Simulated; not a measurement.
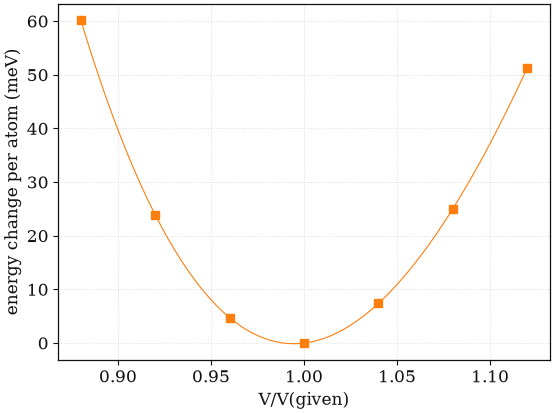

The picture above shows the energy change per atom against V/V(given).

Computed with an electronic-structure code: plane-wave DFT, scalar-relativistic PAW made under PBE with cores redone for the functional, no dispersion; the given relaxed cell is scaled uniformly, energy at zero smearing counts from the unscaled cell, pressure at the given Fermi-Dirac smearing is positive in compression. Level: revPBE, no spin polarisation.

Question: For which of these solids was it computed?
A. Rh, P6/mmm (No. 191), 14.7 Å³/atom
B. Y, Fm-3m (No. 225), 33.6 Å³/atom
C. Ba, Fd-3m (No. 227), 120.5 Å³/atom

Answer: B, Y: energy change per atom from 0.00 meV to 60.25 meV, V0 33.38 Å³/atom, B0 36.8 GPa. The others give: Rh, energy change per atom from 0 meV to 185 meV, V0 14.63 Å³/atom, B0 227 GPa; Ba, energy change per atom from −3.55 meV to 0.20 meV.

Run times: 21 timed runs behind this (revPBE equation of state) needed 0.75 to 2.6 s of wall time each (median 1.5 s), on 2 threads of various AMD EPYC, Arm Neoverse and Intel Xeon processors. The hosts were shared, so the times are rough. The program was a development build.
